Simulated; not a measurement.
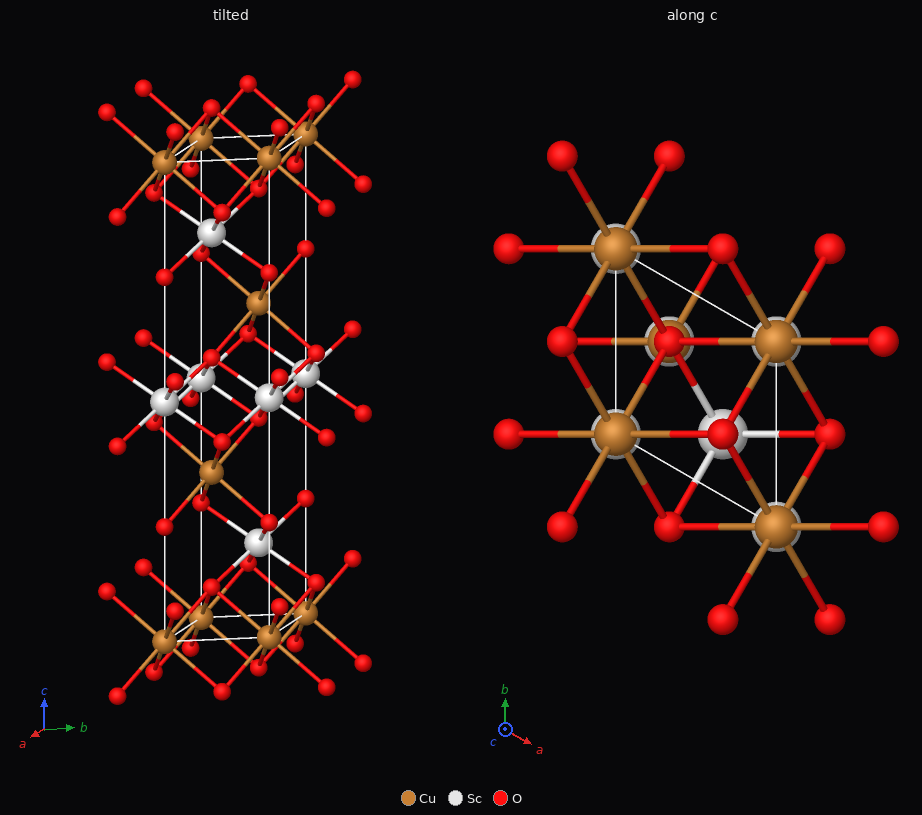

A ball-and-stick rendering, viewed slightly off an axis and along the c axis. One conventional unit cell is framed, with atoms on its boundary repeated. Some atoms of the next cells are drawn as well.

ScCuO2, space group R-3m (No. 166), a = 3.18 Å, b = 3.18 Å, c = 14.77 Å, α = 90.00°, β = 90.00°, γ = 120.00°.

The calculation: Hartree-Fock, plane waves, PAW, with plane waves up to 420 eV, k-points about 0.39 Å⁻¹ apart, no spin polarisation.

Q: What is the electronic character?

A: An insulator at this level, with a gap of 12.95 eV, indirect; the smallest direct gap is 14.06 eV.

Q: Give the pressure and its sign.

A: The computed pressure is 9.6 GPa (compressed: it would expand). The stress isn't hydrostatic: its largest component is 13.9 GPa in size.

The structure comes from a structure type filled with these elements by a generator (whether the compound takes this form wasn't checked). Earlier steps of the study, as a rule a relaxation of our own, may have changed the cell and positions, so they can lie some per cent off the listed ones. It was run through an electronic-structure code as a DFT input.

At this level of theory the run's own cell isn't at rest (compressed, at 10 GPa and force components up to 0.7 eV/Å), so its distances can differ from those at equilibrium, the more so the softer the solid.

Run time: the run behind this (4 atoms in its input) took 2.1 min (wall time) on 2 threads of Arm Neoverse V2, with a peak memory of 2 GiB. The command was `dft run input.yaml --threads 2 --pin off --max-ram 2211MiB --backend cpu --events-out ev --progress --plain --runs-dir out`. The host was shared, and the program was a development build.
